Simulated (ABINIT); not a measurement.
**Run report: Au, band-structure run (part 3 of 3)**

Au (Pm-3m, 1 atom in the cell); Kohn-Sham DFT of a periodic cell, BLYP, JTH PAW PBE v2.0, no spin polarisation (ABINIT 10.8.3); cutoff 653.07 eV, 10×10×10 k-mesh, fermi-dirac of 0.05 eV. The structure was built on a prototype by a generator; it need not be a known phase.

Geometry of the input (Å; fractional positions):
```
2.7484  0.0000  0.0000
0.0000  2.7484  0.0000
0.0000  0.0000  2.7484
Au 0.5000  0.5000  0.5000
```

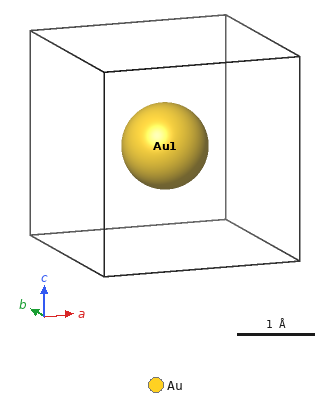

Figure 1. The input geometry (ball-and-stick view of the cell of the calculation, seen slightly off an axis; atoms are numbered from 1 in the order of the input). An atom can appear more than once, as a periodic image.

What the program printed, continued:
```
 Non-SCF case, kpt   30 (  0.45000  0.45000  0.45000), residuals and eigenvalues=
  5.74E-12  6.96E-12  6.37E-12  8.91E-12  8.30E-12  9.80E-12  7.53E-12  9.54E-12
  4.17E-12  3.99E-12  5.45E-12  4.29E-12  8.96E-12  1.17E-09  4.70E-07  8.80E-05
  1.7037E-02  1.9092E-02  1.9092E-02  1.7773E-01  1.7773E-01  4.4945E-01
  5.1404E-01  5.1404E-01  5.9835E-01  6.7287E-01  8.1470E-01  8.1470E-01
  8.3800E-01  1.5859E+00  1.5859E+00  1.6423E+00
 Non-SCF case, kpt   31 (  0.50000  0.50000  0.50000), residuals and eigenvalues=
  2.81E-12  8.17E-12  9.72E-12  4.84E-12  9.70E-12  3.11E-12  4.84E-12  3.07E-12
  2.58E-12  8.82E-12  4.61E-12  8.96E-12  4.64E-12  1.98E-08  8.52E-08  4.64E-07
  1.6040E-02  1.6040E-02  1.6040E-02  1.8629E-01  1.8629E-01  5.0593E-01
  5.0593E-01  5.0593E-01  5.9399E-01  6.3168E-01  8.0938E-01  8.0938E-01
  8.0938E-01  1.6295E+00  1.6295E+00  1.6295E+00
 Non-SCF case, kpt   32 (  0.43750  0.50000  0.43750), residuals and eigenvalues=
  8.27E-12  8.87E-12  9.44E-12  5.87E-12  8.41E-12  2.85E-12  7.15E-12  9.49E-12
  4.77E-12  7.64E-12  4.40E-12  7.89E-12  4.93E-12  7.34E-08  1.54E-07  3.64E-05
  1.6359E-02  1.8479E-02  2.0678E-02  1.7340E-01  1.8140E-01  4.5703E-01
  4.9116E-01  5.2573E-01  5.9956E-01  6.7560E-01  8.0945E-01  8.2802E-01
  8.3133E-01  1.5790E+00  1.5899E+00  1.6382E+00
 Non-SCF case, kpt   33 (  0.37500  0.50000  0.37500), residuals and eigenvalues=
  3.44E-12  9.13E-12  5.26E-12  3.05E-12  2.33E-12  3.54E-12  6.35E-12  3.50E-12
  6.55E-12  1.70E-12  9.16E-12  5.20E-12  6.21E-12  2.37E-11  2.11E-09  3.40E-08
  1.7849E-02  2.5548E-02  3.3824E-02  1.4257E-01  1.6550E-01  3.8654E-01
  4.5131E-01  5.7683E-01  6.2241E-01  7.1801E-01  8.0969E-01  8.8551E-01
  8.9967E-01  1.4807E+00  1.5153E+00  1.5413E+00
 Non-SCF case, kpt   34 (  0.31250  0.50000  0.31250), residuals and eigenvalues=
  4.46E-12  4.49E-12  8.16E-12  9.08E-12  3.83E-12  7.08E-12  9.29E-12  9.24E-12
  1.83E-12  5.66E-12  7.84E-12  6.24E-12  4.70E-12  1.57E-10  3.69E-10  3.09E-09
  2.1807E-02  3.6485E-02  5.2748E-02  1.0612E-01  1.3734E-01  3.3284E-01
  3.9915E-01  6.4529E-01  6.6282E-01  7.3592E-01  8.1042E-01  9.5566E-01
  1.0143E+00  1.3904E+00  1.4313E+00  1.4401E+00
 Non-SCF case, kpt   35 (  0.25000  0.50000  0.25000), residuals and eigenvalues=
  7.37E-12  7.92E-12  4.38E-12  6.37E-12  6.60E-12  4.52E-12  8.54E-12  4.39E-12
  6.21E-12  2.43E-12  5.49E-12  5.91E-12  4.46E-11  6.18E-08  1.38E-08  2.11E-06
  2.9663E-02  4.9989E-02  6.7215E-02  7.1571E-02  1.0726E-01  3.0012E-01
  3.4400E-01  7.1567E-01  7.2037E-01  7.5231E-01  8.1209E-01  1.0308E+00
  1.1440E+00  1.3190E+00  1.3276E+00  1.3774E+00
 Non-SCF case, kpt   36 (  0.18750  0.50000  0.18750), residuals and eigenvalues=
  8.47E-12  5.35E-12  6.92E-12  9.71E-12  4.76E-12  3.74E-12  6.08E-12  4.38E-12
  4.20E-12  6.69E-12  6.92E-12  6.86E-12  9.78E-06  3.33E-07  1.28E-04  1.68E-03
  4.2364E-02  4.2590E-02  4.5303E-02  6.4227E-02  1.1248E-01  2.8241E-01
  2.9064E-01  7.7523E-01  7.7868E-01  7.9258E-01  8.1509E-01  1.0958E+00
  1.2380E+00  1.2651E+00  1.2715E+00  1.3459E+00
 Non-SCF case, kpt   37 (  0.12500  0.50000  0.12500), residuals and eigenvalues=
  7.94E-12  7.99E-12  4.88E-12  7.63E-12  6.85E-12  8.18E-12  8.52E-12  3.33E-12
  5.07E-12  5.79E-12  7.21E-12  5.04E-12  3.29E-09  2.95E-05  1.45E-10  2.00E-04
  1.4408E-02  2.1004E-02  5.9732E-02  7.6949E-02  1.2976E-01  2.4243E-01
  2.7343E-01  8.1930E-01  8.1934E-01  8.3449E-01  8.5134E-01  1.1235E+00
  1.1677E+00  1.2509E+00  1.2710E+00  1.3592E+00
 Non-SCF case, kpt   38 (  0.06250  0.50000  0.06250), residuals and eigenvalues=
  6.56E-12  8.40E-12  8.31E-12  8.16E-12  5.95E-12  8.74E-12  9.85E-12  3.35E-12
  5.71E-12  9.03E-12  4.69E-12  9.48E-12  7.72E-12  5.30E-12  8.41E-06  5.38E-08
 -6.4443E-03  7.7514E-03  7.8828E-02  8.5821E-02  1.4182E-01  2.0418E-01
  2.6943E-01  8.2361E-01  8.6951E-01  8.8284E-01  8.8752E-01  1.1150E+00
  1.1220E+00  1.1774E+00  1.2538E+00  1.4143E+00
 Non-SCF case, kpt   39 (  0.00000  0.50000  0.00000), residuals and eigenvalues=
  9.99E-12  7.95E-12  4.08E-12  9.82E-12  7.20E-12  9.25E-12  6.86E-12  7.63E-12
  6.01E-12  3.55E-12  7.20E-12  8.33E-12  1.64E-10  3.44E-12  1.63E-05  2.49E-07
 -1.3671E-02  3.2880E-03  8.9013E-02  8.9013E-02  1.4598E-01  1.8750E-01
  2.6834E-01  8.2550E-01  8.9913E-01  8.9913E-01  9.0304E-01  1.1060E+00
  1.1060E+00  1.1293E+00  1.2601E+00  1.4425E+00

--- !ResultsGS
iteration_state: {dtset: 2, }
comment   : Summary of ground state results
lattice_vectors:
- [  5.1937422,   0.0000000,   0.0000000, ]
- [  0.0000000,   5.1937422,   0.0000000, ]
- [  0.0000000,   0.0000000,   5.1937422, ]
lattice_lengths: [   5.19374,    5.19374,    5.19374, ]
lattice_angles: [ 90.000,  90.000,  90.000, ] # degrees, (23, 13, 12)
lattice_volume:   1.4010098E+02
convergence: {deltae:  0.000E+00, res2:  0.000E+00, residm:  9.992E-12, diffor:  0.000E+00, }
etotal    :  -3.40615333E+01
entropy   :   0.00000000E+00
fermie    :   1.96137636E-01
cartesian_stress_tensor: null
pressure_GPa: null
xred      :
- [  5.0000E-01,   5.0000E-01,   5.0000E-01, Au]
cartesian_forces: null
force_length_stats: {min: null, max: null, mean: null, }
...

 Integrated electronic density in atomic spheres:
 ------------------------------------------------
 Atom  Sphere_radius  Integrated_density
    1        2.50870          9.50621513

================================================================================

 ----iterations are completed or convergence reached----

 Mean square residual over all n,k,spin=   63.894E-13; max=  99.923E-13
 reduced coordinates (array xred) for    1 atoms
       0.500000000000      0.500000000000      0.500000000000

 cartesian coordinates (angstrom) at end:
    1      1.37420500000000     1.37420500000000     1.37420500000000
 length scales=  5.193742181706  5.193742181706  5.193742181706 bohr
              =  2.748410000000  2.748410000000  2.748410000000 angstroms
 Eigenvalues (hartree) for nkpt=  39  k points:
 kpt#   1, nband= 16, wtk=  1.00000, kpt=  0.0000  0.0000  0.0000 (reduced coord)
  -0.08693   -0.01087   -0.01087    0.14105    0.14105    0.14105    0.71078    0.71078
   0.71078    0.90063    0.98085    0.98085    1.21967    1.21967    1.21967    1.56218
 kpt#   2, nband= 16, wtk=  1.00000, kpt=  0.0000  0.0833  0.0000 (reduced coord)
  -0.08082   -0.00996   -0.00600    0.13704    0.13704    0.14137    0.66308    0.72072
   0.72072    0.92299    0.96551    1.01455    1.22227    1.22227    1.22605    1.47434
 kpt#   3, nband= 16, wtk=  1.00000, kpt=  0.0000  0.1667  0.0000 (reduced coord)
  -0.06477   -0.00745    0.00996    0.12656    0.12656    0.14227    0.57556    0.74858
   0.74858    0.92970    0.93494    1.11347    1.22448    1.22448    1.23833    1.35608
 kpt#   4, nband= 16, wtk=  1.00000, kpt=  0.0000  0.2500  0.0000 (reduced coord)
  -0.04516   -0.00396    0.04052    0.11318    0.11318    0.14350    0.48448    0.78939
   0.78939    0.88958    0.93419    1.20988    1.20988    1.23689    1.24863    1.25364
 kpt#   5, nband= 16, wtk=  1.00000, kpt=  0.0000  0.3333  0.0000 (reduced coord)
  -0.02844   -0.00038    0.08724    0.10071    0.10071    0.14473    0.39724    0.83636
   0.83636    0.85555    0.92449    1.17109    1.17109    1.17930    1.25535    1.36359
 kpt#   6, nband= 16, wtk=  1.00000, kpt=  0.0000  0.4167  0.0000 (reduced coord)
  -0.01751    0.00230    0.09208    0.09208    0.14519    0.14565    0.31743    0.83324
   0.87939    0.87939    0.91014    1.12696    1.12696    1.14050    1.25905    1.45044
 kpt#   7, nband= 16, wtk=  1.00000, kpt=  0.0000  0.5000  0.0000 (reduced coord)
  -0.01367    0.00329    0.08901    0.08901    0.14598    0.18750    0.26834    0.82550
   0.89913    0.89913    0.90304    1.10601    1.10601    1.12929    1.26010    1.44249
 kpt#   8, nband= 16, wtk=  1.00000, kpt=  0.0833  0.5000  0.0000 (reduced coord)
  -0.00819    0.00818    0.07679    0.08961    0.14238    0.20202    0.26926    0.82142
   0.85281    0.88897    0.91234    1.10219    1.13102    1.16240    1.25992    1.42235
 kpt#   9, nband= 16, wtk=  1.00000, kpt=  0.1667  0.5000  0.0000 (reduced coord)
  -0.00042    0.03049    0.05249    0.09125    0.13289    0.23333    0.27218    0.76275
   0.79052    0.88507    0.95032    1.09131    1.15218    1.18529    1.32650    1.38600
 kpt#  10, nband= 16, wtk=  1.00000, kpt=  0.2500  0.5000  0.0000 (reduced coord)
   0.00538    0.02835    0.07104    0.09351    0.12063    0.26914    0.27786    0.66440
   0.73766    0.90697    1.00872    1.07562    1.09467    1.23658    1.35537    1.41555
 kpt#  11, nband= 16, wtk=  1.00000, kpt=  0.3333  0.5000  0.0000 (reduced coord)
   0.00910    0.01047    0.09581    0.10907    0.12105    0.28911    0.30353    0.56675
   0.68571    0.93896    1.03763    1.05933    1.08162    1.23739    1.33827    1.44101
 kpt#  12, nband= 16, wtk=  1.00000, kpt=  0.4167  0.5000  0.0000 (reduced coord)
  -0.00315    0.01414    0.09751    0.10101    0.16537    0.31325    0.33030    0.47691
   0.64696    0.97004    0.99827    1.04723    1.16038    1.20349    1.32569    1.37295
 kpt#  13, nband= 16, wtk=  1.00000, kpt=  0.5000  0.5000  0.0000 (reduced coord)
  -0.00734    0.01549    0.09814    0.09814    0.18294    0.34090    0.34090    0.42463
   0.63216    0.98438    0.98438    1.04278    1.18581    1.21155    1.32114    1.32154
 kpt#  14, nband= 16, wtk=  1.00000, kpt=  0.4375  0.4375  0.0000 (reduced coord)
  -0.00270    0.01396    0.09917    0.09966    0.16527    0.28487    0.36250    0.47094
   0.65072    0.97448    0.99365    1.04599    1.15999    1.20640    1.31729    1.38998
 kpt#  15, nband= 16, wtk=  1.00000, kpt=  0.3750  0.3750  0.0000 (reduced coord)
   0.00715    0.01248    0.10231    0.10404    0.12874    0.20540    0.41072    0.51591
   0.71241    0.95659    1.02097    1.02144    1.12637    1.25574    1.30442    1.38900
 kpt#  16, nband= 16, wtk=  1.00000, kpt=  0.3125  0.3125  0.0000 (reduced coord)
   0.00044    0.02848    0.09007    0.10764    0.11071    0.13593    0.46862    0.54033
   0.80357    0.94816    0.94925    1.06442    1.16422    1.28513    1.28610    1.31384
 kpt#  17, nband= 16, wtk=  1.00000, kpt=  0.2500  0.2500  0.0000 (reduced coord)
  -0.01210    0.03312    0.05535    0.09723    0.11497    0.11879    0.52968    0.56180
   0.87218    0.88041    0.97950    1.11655    1.19894    1.23208    1.26643    1.33726
 kpt#  18, nband= 16, wtk=  1.00000, kpt=  0.1875  0.1875  0.0000 (reduced coord)
  -0.03341    0.01263    0.02698    0.10516    0.12361    0.12710    0.59052    0.59105
   0.80608    0.91312    1.04777    1.10528    1.19232    1.23571    1.24782    1.31901
 kpt#  19, nband= 16, wtk=  1.00000, kpt=  0.1250  0.1250  0.0000 (reduced coord)
  -0.06018   -0.00177    0.00613    0.12330    0.13217    0.13434    0.63241    0.64729
   0.75479    0.93496    1.03464    1.04545    1.21403    1.22496    1.23278    1.42842
 kpt#  20, nband= 16, wtk=  1.00000, kpt=  0.0625  0.0625  0.0000 (reduced coord)
  -0.07994   -0.00872   -0.00660    0.13643    0.13862    0.13929    0.68176    0.69228
   0.72206    0.93281    0.98062    0.99935    1.22270    1.22304    1.22477    1.50002
 kpt#  21, nband= 16, wtk=  1.00000, kpt=  0.0000  0.0000  0.0000 (reduced coord)
  -0.08693   -0.01087   -0.01087    0.14105    0.14105    0.14105    0.71078    0.71078
   0.71078    0.90063    0.98085    0.98085    1.21967    1.21967    1.21967    1.56218
 kpt#  22, nband= 16, wtk=  1.00000, kpt=  0.0500  0.0500  0.0500 (reduced coord)
  -0.08016   -0.00780   -0.00780    0.13779    0.13842    0.13842    0.69058    0.70216
   0.70216    0.93860    0.98737    0.98737    1.22238    1.22238    1.22505    1.50563
 kpt#  23, nband= 16, wtk=  1.00000, kpt=  0.1000  0.1000  0.1000 (reduced coord)
  -0.06026    0.00133    0.00133    0.12887    0.13062    0.13062    0.65646    0.68051
   0.68051    1.00479    1.00479    1.02354    1.21390    1.21390    1.24121    1.35745
 kpt#  24, nband= 16, wtk=  1.00000, kpt=  0.1500  0.1500  0.1500 (reduced coord)
  -0.02890    0.01624    0.01624    0.11737    0.11809    0.11809    0.63039    0.65387
   0.65387    1.02244    1.02244    1.11458    1.18536    1.18536    1.23186    1.26812
 kpt#  25, nband= 16, wtk=  1.00000, kpt=  0.2000  0.2000  0.2000 (reduced coord)
   0.00794    0.03625    0.03625    0.10206    0.10206    0.11134    0.61614    0.62797
   0.62797    1.01026    1.01026    1.06282    1.18312    1.18312    1.25961    1.30575
 kpt#  26, nband= 16, wtk=  1.00000, kpt=  0.2500  0.2500  0.2500 (reduced coord)
   0.03142    0.05801    0.05801    0.08676    0.08676    0.13174    0.60447    0.60447
   0.61152    0.95344    0.96213    0.96213    1.23053    1.23053    1.26743    1.35403
 kpt#  27, nband= 16, wtk=  1.00000, kpt=  0.3000  0.3000  0.3000 (reduced coord)
   0.03192    0.05719    0.05719    0.09743    0.09743    0.18947    0.58204    0.58204
   0.61212    0.85761    0.90786    0.90786    1.16184    1.30569    1.30569    1.41284
 kpt#  28, nband= 16, wtk=  1.00000, kpt=  0.3500  0.3500  0.3500 (reduced coord)
   0.02565    0.04151    0.04151    0.12652    0.12652    0.26810    0.55854    0.55854
   0.61239    0.78139    0.86274    0.86274    1.03763    1.39608    1.39608    1.48189
 kpt#  29, nband= 16, wtk=  1.00000, kpt=  0.4000  0.4000  0.4000 (reduced coord)
   0.02021    0.02793    0.02793    0.15551    0.15551    0.35768    0.53421    0.53421
   0.60737    0.72446    0.83175    0.83175    0.92207    1.49400    1.49400    1.56042
 kpt#  30, nband= 16, wtk=  1.00000, kpt=  0.4500  0.4500  0.4500 (reduced coord)
   0.01704    0.01909    0.01909    0.17773    0.17773    0.44945    0.51404    0.51404
   0.59835    0.67287    0.81470    0.81470    0.83800    1.58592    1.58592    1.64234
 kpt#  31, nband= 16, wtk=  1.00000, kpt=  0.5000  0.5000  0.5000 (reduced coord)
   0.01604    0.01604    0.01604    0.18629    0.18629    0.50593    0.50593    0.50593
   0.59399    0.63168    0.80938    0.80938    0.80938    1.62955    1.62955    1.62955
 kpt#  32, nband= 16, wtk=  1.00000, kpt=  0.4375  0.5000  0.4375 (reduced coord)
   0.01636    0.01848    0.02068    0.17340    0.18140    0.45703    0.49116    0.52573
   0.59956    0.67560    0.80945    0.82802    0.83133    1.57902    1.58990    1.63824
 kpt#  33, nband= 16, wtk=  1.00000, kpt=  0.3750  0.5000  0.3750 (reduced coord)
   0.01785    0.02555    0.03382    0.14257    0.16550    0.38654    0.45131    0.57683
   0.62241    0.71801    0.80969    0.88551    0.89967    1.48070    1.51534    1.54134
 kpt#  34, nband= 16, wtk=  1.00000, kpt=  0.3125  0.5000  0.3125 (reduced coord)
   0.02181    0.03648    0.05275    0.10612    0.13734    0.33284    0.39915    0.64529
   0.66282    0.73592    0.81042    0.95566    1.01429    1.39044    1.43126    1.44012
 kpt#  35, nband= 16, wtk=  1.00000, kpt=  0.2500  0.5000  0.2500 (reduced coord)
   0.02966    0.04999    0.06722    0.07157    0.10726    0.30012    0.34400    0.71567
   0.72037    0.75231    0.81209    1.03079    1.14395    1.31901    1.32762    1.37741
 kpt#  36, nband= 16, wtk=  1.00000, kpt=  0.1875  0.5000  0.1875 (reduced coord)
   0.04236    0.04259    0.04530    0.06423    0.11248    0.28241    0.29064    0.77523
   0.77868    0.79258    0.81509    1.09578    1.23798    1.26506    1.27151    1.34595
 kpt#  37, nband= 16, wtk=  1.00000, kpt=  0.1250  0.5000  0.1250 (reduced coord)
   0.01441    0.02100    0.05973    0.07695    0.12976    0.24243    0.27343    0.81930
   0.81934    0.83449    0.85134    1.12352    1.16771    1.25087    1.27100    1.35923
 kpt#  38, nband= 16, wtk=  1.00000, kpt=  0.0625  0.5000  0.0625 (reduced coord)
  -0.00644    0.00775    0.07883    0.08582    0.14182    0.20418    0.26943    0.82361
   0.86951    0.88284    0.88752    1.11501    1.12203    1.17741    1.25376    1.41429
 kpt#  39, nband= 16, wtk=  1.00000, kpt=  0.0000  0.5000  0.0000 (reduced coord)
  -0.01367    0.00329    0.08901    0.08901    0.14598    0.18750    0.26834    0.82550
   0.89913    0.89913    0.90304    1.10601    1.10601    1.12929    1.26010    1.44249

== END DATASET(S) ==============================================================
================================================================================

 -outvars: echo values of variables after computation  --------
            acell      5.1937421817E+00  5.1937421817E+00  5.1937421817E+00 Bohr
           etotal1    -3.4061533308E+01
            fcart1    -0.0000000000E+00 -0.0000000000E+00 -0.0000000000E+00
           strten1    -2.7075506505E-04 -2.7075506505E-04 -2.7075506505E-04
                       0.0000000000E+00  0.0000000000E+00  0.0000000000E+00
           xangst      1.3742050000E+00  1.3742050000E+00  1.3742050000E+00
             xred      5.0000000000E-01  5.0000000000E-01  5.0000000000E-01
 Calculation completed.
```

Summary:

```json
{"quantity": "outcome", "value": "converged"}
{"quantity": "space group (tolerance 0.01 Å)", "value": "Pm-3m (221)"}
{"quantity": "electrons treated", "value": "11"}
{"quantity": "free energy", "value": "−926.8615 eV"}
{"quantity": "Fermi energy", "value": "5.337 eV"}
{"quantity": "gap on the k-point mesh", "value": "none (metallic)"}
{"quantity": "pressure", "value": "7.97 GPa"}
{"quantity": "largest force (length of the vector)", "value": "under 0.001 eV/Å"}
{"quantity": "wall time", "value": "22 s"}
{"quantity": "peak memory", "value": "0.1 GiB"}
```

Spin–orbit coupling is left out, which matters for Au. The cell is under a pressure of 8.0 GPa at this level, so it is not at its volume of zero pressure.

Hardware: one thread of Arm Neoverse V2. The host was shared with other jobs.
